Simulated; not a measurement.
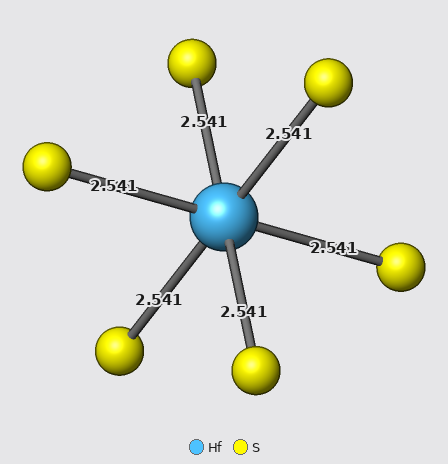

The surroundings of site Hf1 (at 0.000, 0.000, 0.000) in HfS$_{2}$ (P-3m1, No. 164), with bond lengths in Å.

Source of the atomic positions: the end point of a relaxation with DFT, PBE-D3(BJ), plane waves, PAW; the starting structure was generated, so it need not be a known form of this composition.

```yaml
crystal:
  lattice:
    - [3.61040, 0.00000, 0.00000]
    - [-1.80520, 3.12670, 0.00000]
    - [0.00000, 0.00000, 5.76660]
  atoms:
    - { symbol: Hf, position: [0.00000, 0.00000, 0.00000] }
    - { symbol: S, position: [0.33333, 0.66667, 0.25204] }
    - { symbol: S, position: [0.66667, 0.33333, 0.74796] }
```

Bond valence s = exp((R0 − d)/b), R0 fitted to published crystal structures with b = 0.37 Å; R0 in Å: Hf4+–S 2.397.

Calculate the bond-valence sum of Hf1 from the bonds drawn.

6 × 0.678 = 4.07 v.u., against a formal valence of 4: a close match.

And over the whole structure?

```json
{"site": "Hf1", "x, y, z": "0.000, 0.000, 0.000", "formal valence": "+4", "bond-valence sum": "4.10", "difference": "0.10"}
{"site": "S1", "x, y, z": "0.333, 0.667, 0.252", "formal valence": "−2", "bond-valence sum": "2.05", "difference": "0.05"}
```

These sums include all anions within 5 Å. The global instability index (root mean square of the differences over all atoms) is 0.07 v.u.: little strain. Cells relaxed with PBE tend to have slightly long bonds, which would lower such sums; a cell held at other lengths needn't follow.

Run time: the PBE-D3(BJ) relaxation behind this (3 atoms in its input) took 3.8 s (wall time) on 4 threads of Intel Xeon Platinum 8488C (Sapphire Rapids), with a peak memory of 0.5 GiB. Command: `dft run input.yaml --threads 4 --pin off --max-ram 7372MiB --backend cpu --events-out ev --progress --plain --runs-dir out`. The host was shared, so the time is rough. The program was a development build.
